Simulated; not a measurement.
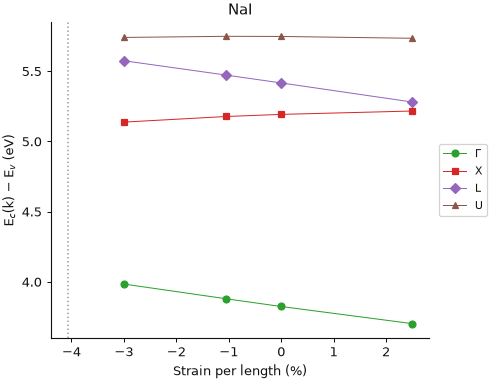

Lowest conduction level at each named k point, counted from the valence-band top at Γ. The names follow the standardised cell of this lattice; in reduced coordinates of the cell that was run, X is (−0.5, −0.5, 0), L is (0, 0, 0.5) and U is (−0.375, −0.375, 0.25). One run is left out (dotted line).

System: zincblende NaI, space group F-43m, 2 atoms in the primitive cell, relaxed with r2SCAN; unstrained, cubic a = 7.086 Å. All lengths are scaled by the strain listed; symmetry fixes the atoms. Points keep the names and reduced coordinates of the unstrained primitive cell. Method: PBE, built-in PAW set, no spin polarisation, no spin-orbit coupling, 6×6×6 k mesh, 420 eV cutoff, Fermi-Dirac smearing of 0.02 eV.

| strain | Γ (eV) | X (eV) | L (eV) | U (eV) |
| --- | --- | --- | --- | --- |
| −3 % | 3.98 | 5.14 | 5.57 | 5.74 |
| −1.05 % | 3.88 | 5.18 | 5.47 | 5.75 |
| 0 % | 3.83 | 5.19 | 5.42 | 5.75 |
| +2.5 % | 3.70 | 5.22 | 5.28 | 5.74 |

Estimate the values at −4.07 %.

Answer. Fits through the other points give 4.04 eV at Γ, 5.13 eV at X, 5.63 eV at L and 5.75 eV at U (straight lines). The run itself gives 4.05, 5.11, 5.63 and 5.73 eV, within 0.02 eV of the estimates.

Spin-orbit coupling is left out, which matters for I. LDA, GGA and most meta-GGA functionals understate gaps. The usual form of NaI is rocksalt.

Timing: 5 timed runs behind this (PBE single point; inputs of 2 atoms) needed 0.95 to 1.2 s of wall time each (median 0.99 s), on 4 threads of Arm Neoverse V2 (where recorded). Some hosts were shared, so the times are rough. The program was a development build.
